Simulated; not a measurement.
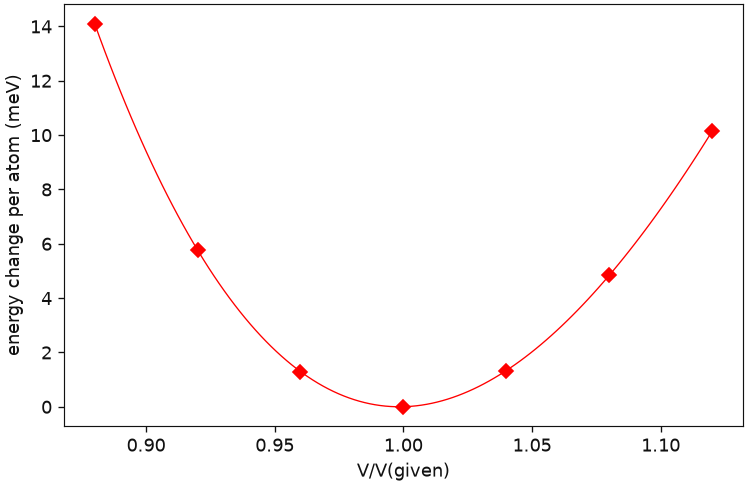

The picture above shows the energy change per atom against V/V(given) for K, space group P6_3/mmc (No. 194).

Cell as given: a = 4.716 Å, b = 4.716 Å, c = 15.384 Å, α = 90.00°, β = 90.00°, γ = 120.00°; 4 atoms.

How it was computed, with an electronic-structure code: plane-wave DFT, scalar-relativistic PAW made under PBE with cores redone for the functional, no dispersion; the given relaxed cell is scaled uniformly, energy at zero smearing counts from the unscaled cell, pressure at the given Fermi-Dirac smearing is positive in compression. Level: PBE, no spin polarisation.

```tsv
setting	value
wave cutoff	420 eV
smearing width	0.1 eV
k mesh	9×9×3
```

V(given) is 74.06 Å³/atom.

This calculation gives: equilibrium volume 73.95 Å³/atom and bulk modulus 3.56 GPa.

Now the level changes from PBE to r2SCAN, each curve being scaled from that level's own relaxed cell. The second calculation uses wave cutoff 500 eV. How do these quantities change?

The equilibrium volume rises from 73.95 to 76.79 Å³/atom (+3.8 %) and the bulk modulus falls from 3.56 to 3.44 GPa (−3.4 %).

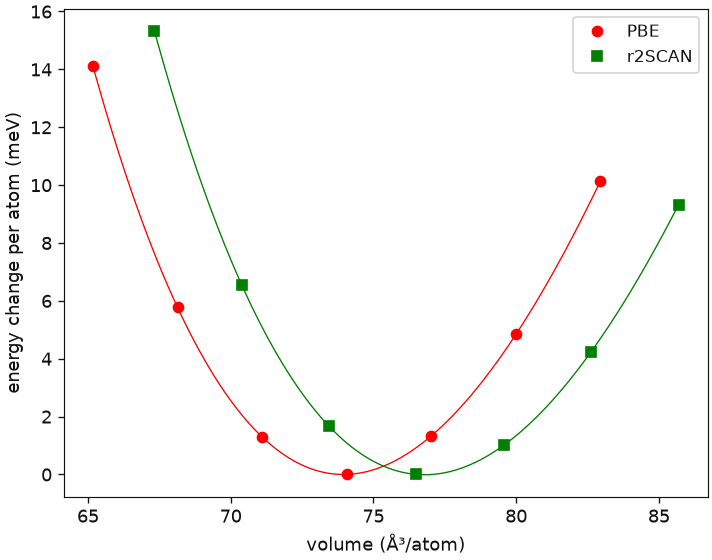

The two results together.

V0 and the bulk modulus come from third-order Birch–Murnaghan fits.

Wall times with 4 atoms in the input: PBE equation of state (7 runs), 8.2 to 14 s each; r2SCAN equation of state (7 runs), 24 to 34 s each. They ran on one thread of Intel Xeon Platinum 8259CL (Skylake/Cascade Lake). Each time covers all that its run computed. The hosts were shared, so the times are rough. The program was a development build.
